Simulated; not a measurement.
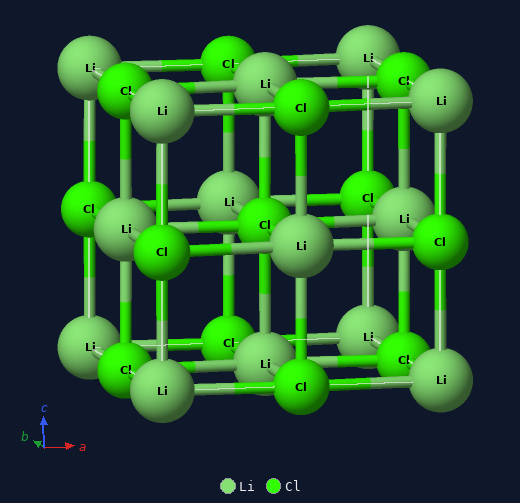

Crystal structure, ball-and-stick style, seen slightly off an axis. The edges of the drawn cell (a repeat of the simulation cell) are marked. Cell: a = 4.92 Å, b = 4.90 Å, c = 4.82 Å, α = 89.85°, β = 90.23°, γ = 89.56°.

The model is a generated cell, made by putting these elements into a known structure type (the compound may or may not exist in this form), with the atoms shaken; its atoms and cell weren't optimised. The program was used for an electronic-structure calculation on it.

Give a description of the structure.

Formula: LiCl. Its symmetry is the lowest possible, P1. It is a distorted form of a face-centred cubic structure, space group Fm-3m (No. 225) within 0.45 Å: rock salt (NaCl type). Cell content 4 Li, 4 Cl; Z = 4. Li is coordinated by six Cl in a distorted octahedral arrangement at about 2.3 to 2.6 Å. Cl is surrounded by six Li in a distorted octahedral arrangement at about 2.3 to 2.6 Å. The bonds build a three-dimensional framework.

The calculation used DFT, PAW plane waves, r2SCAN, with a cutoff energy of 500 eV, k-points about 0.37 Å⁻¹ apart, Fermi-Dirac smearing of 0.02 eV, no spin polarisation.

Is the electronic structure metallic or gapped?

An insulator at this level, with a gap of 8.01 eV on the k-mesh.

Give the Bader charge of each element.

Li +0.90 e; Cl -0.90 e.

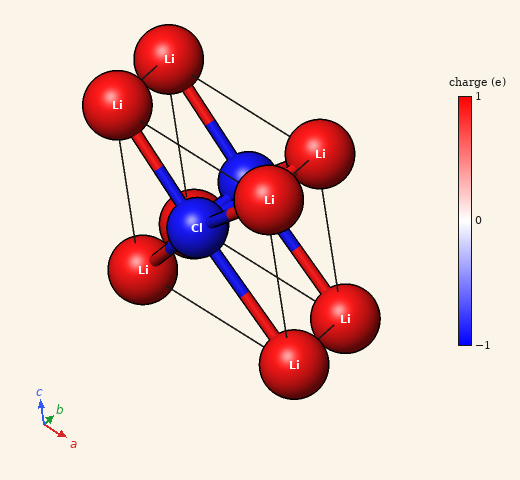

The atoms coloured by those charges. The run's cell of 2 atoms is drawn in a reduced setting, so axes and origin can differ from the first picture.

Has the structure come to rest?

No. The largest force is 0.32 eV/Å, on Cl and Li. The pressure is 7.1 GPa, so the cell would expand.

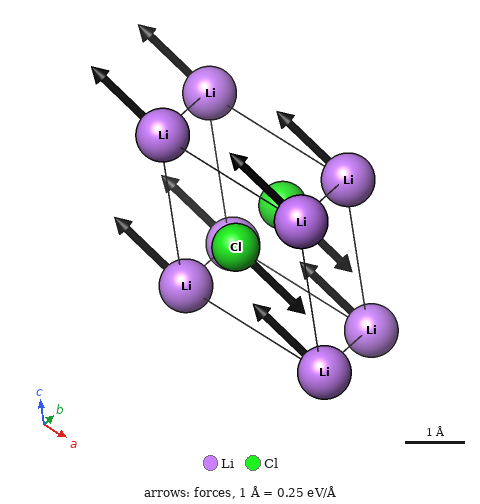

The forces as arrows. The run's cell of 2 atoms is drawn in a reduced setting, so axes and origin can differ from the first picture.

Cost: the run behind this (2 atoms in its input) took 23 s (wall time) on one thread (processor not recorded). The program was a development build.
